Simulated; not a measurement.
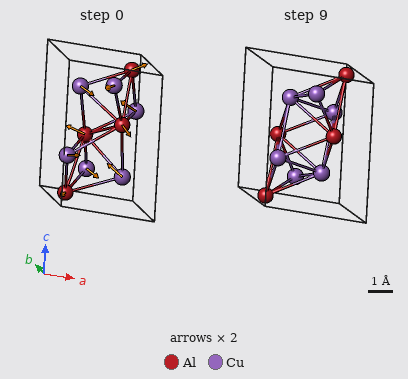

The structure of solid Al2Cu3 (a generated structure, set up in P1) (coarse preliminary run) before (left) and after (right) a relaxation, at one scale. The orange arrows give the displacements (the part carried along by the change of the cell is left out), 2 times their true length.

Style: ball-and-stick. Shown: the cell of the calculation, reduced to other axes, slightly off an axis. Lengths and directions refer to the drawn axes.

Level of theory: DFT PBE, scalar-relativistic, plane waves, PAW.

Input file:
```yaml
crystal:
  lattice:
    - [-2.097329147, 3.5948282099, 0.0330481037]
    - [2.1733820814, -1.1940296794, -4.4196530054]
    - [-6.112945173, -3.4914581074, 0.1707178076]
  atoms:
    - { symbol: Al, position: [0.680951142, 0.3004162578, 0.5669613729] }
    - { symbol: Al, position: [0.1580397062, 0.323352989, 0.0755541873] }
    - { symbol: Al, position: [0.8152957224, 0.7087255756, 0.9359783249] }
    - { symbol: Al, position: [0.3576055145, 0.6812655321, 0.4169440804] }
    - { symbol: Cu, position: [0.5345878765, 0.0619574455, 0.8250791714] }
    - { symbol: Cu, position: [0.006367797, 0.0360373765, 0.3839935884] }
    - { symbol: Cu, position: [0.9808710574, 0.9295246882, 0.6553746512] }
    - { symbol: Cu, position: [0.4499134234, 0.9466030011, 0.1285596365] }
    - { symbol: Cu, position: [0.2755384239, 0.5290704065, 0.7874004601] }
    - { symbol: Cu, position: [0.7408293367, 0.4830467277, 0.2241545268] }
basis:
  ecutwfc: 420
kpoints:
  mp_grid: { grid: [6, 6, 4] }
hamiltonian:
  xc: pbe
scf:
  occupations: { method: gaussian, width: 0.2 }
  lower_state_search: "off"
output:
  forces: true
  stress: true
  eigenvalues: true
relax:
  adjacent_minimum: "off"
  f_tol: 0.025
  max_steps: 60
  cell: { stress_tol: 0.25 }
```

Launched with:
```bash
dft run input.yaml --threads 1 --pin off --max-ram 3072MiB --backend cpu --events-out ev --progress --plain --runs-dir out
```

Question: Summarise the run.

Answer: The largest move relative to the cell is that of Cu6, 0.52 Å along [−3 −2 1]. By element the largest moves are Cu 0.52 Å, Al 0.47 Å. Cell: a 4.162 → 4.515 Å (+8.5 %), b 5.001 → 5.063 Å (+1.2 %), c 7.042 → 6.809 Å (−3.3 %), α 105.8° → 108.0°, β 90.5° → 90.0°, γ 113.6° → 116.5°. Volume +2.1 %. Near-neighbour distances that change, for instance: Al4–Cu6 2.811 → 3.631 Å, Al2–Cu8 2.836 → 3.631 Å, Al1–Cu7 2.853 → 3.631 Å, Cu6–Cu10 3.345 → 2.657 Å. New near contacts form, among them: Cu6–Cu10 (3.35 → 2.66 Å). The space group (tolerance 0.01 Å) goes from P1 (No. 1) to C2/c (No. 15). Over 7 accepted moves (9 points after the start) the energy falls by 2.290 eV per cell of the calculation. The largest force component goes from 2.7 to 0.0029 eV/Å. The pressure goes from 10.47 to 0.00 GPa. The SCF was repeated twice at an unchanged geometry on a basis and grid sized afresh for the cell, which shifted the energy by 5.8 meV per cell of the calculation at most. Cost: 6.8 min on 1 thread of Intel(R) Xeon(R) Gold 6455B (Sapphire Rapids), with other jobs on the host, peak memory 0.8 GiB.
